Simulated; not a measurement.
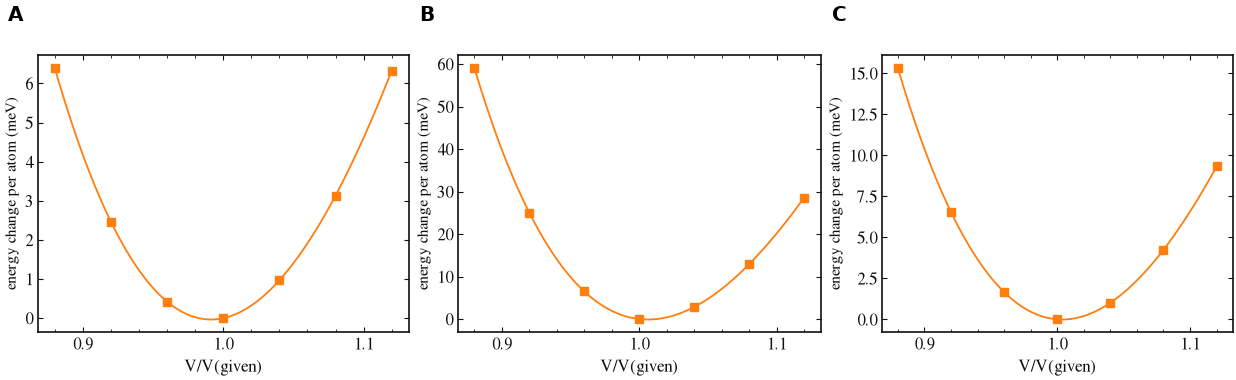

Each panel shows the energy change per atom against V/V(given) for one of these solids: K, P6_3/mmc (No. 194), 76.5 Å³/atom; Li, Fd-3m (No. 227), 26.2 Å³/atom; Tl, Pm-3m (No. 221), 32.2 Å³/atom.

Method: plane-wave DFT, scalar-relativistic PAW made under PBE with cores redone for the functional, no dispersion; the given relaxed cell is scaled uniformly, energy at zero smearing counts from the unscaled cell, pressure at the given Fermi-Dirac smearing is positive in compression. Level: r2SCAN, no spin polarisation.

Which panel belongs to which solid?

Answer. A is Li (energy change per atom from 0.00 meV to 6.40 meV, V0 25.94 Å³/atom, B0 5.46 GPa); B is Tl (energy change per atom from 0.00 meV to 59.10 meV, V0 32.42 Å³/atom, B0 27.9 GPa); C is K (energy change per atom from 0.00 meV to 15.33 meV, V0 76.79 Å³/atom, B0 3.44 GPa).

Run times: 21 timed runs behind this (r2SCAN equation of state) took 3.1 to 34 s of wall time each (median 5.2 s), on one thread of Intel Xeon Platinum 8259CL (Skylake/Cascade Lake). The hosts were shared, and the program was a development build.
